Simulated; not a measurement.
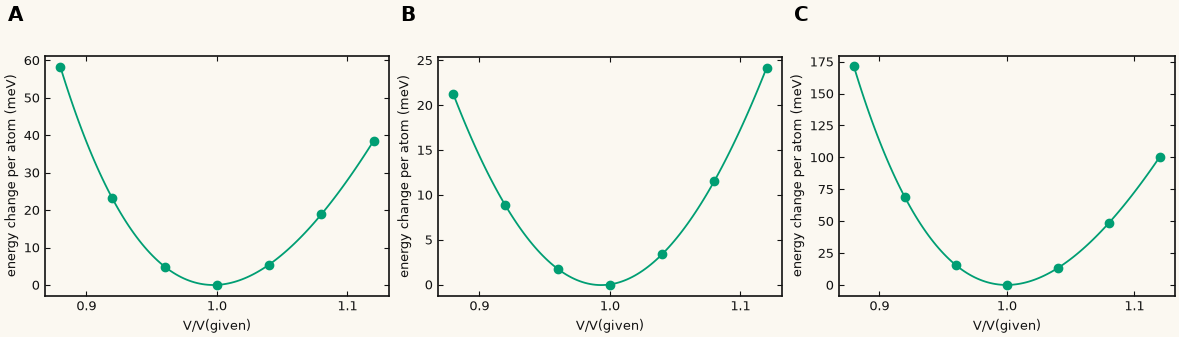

Each panel shows the energy change per atom against V/V(given) for one of these solids: Au, P6/mmm (No. 191), 17.4 Å³/atom; Ga, Fd-3m (No. 227), 23.9 Å³/atom; Lu, Fd-3m (No. 227), 46.2 Å³/atom.

How it was computed, with an electronic-structure code: plane-wave DFT, scalar-relativistic PAW made under PBE with cores redone for the functional, no dispersion; the given relaxed cell is scaled uniformly, energy at zero smearing counts from the unscaled cell, pressure at the given Fermi-Dirac smearing is positive in compression. Level: PBEsol, no spin polarisation.

Q: Which panel belongs to which solid?

A: A is Ga (energy change per atom from 0.00 meV to 58.33 meV, V0 23.79 Å³/atom, B0 43.7 GPa); B is Lu (energy change per atom from 0.00 meV to 24.13 meV, V0 45.88 Å³/atom, B0 11.1 GPa); C is Au (energy change per atom from 0 meV to 171 meV, V0 17.36 Å³/atom, B0 165 GPa).

Run times: 21 timed runs behind this (PBEsol equation of state; inputs of 2 to 3 atoms) took 1.2 to 5.3 s of wall time each (median 3.6 s), on 2 threads of Arm Neoverse V1 (where recorded). Some hosts were shared with other jobs. The program was a development build.
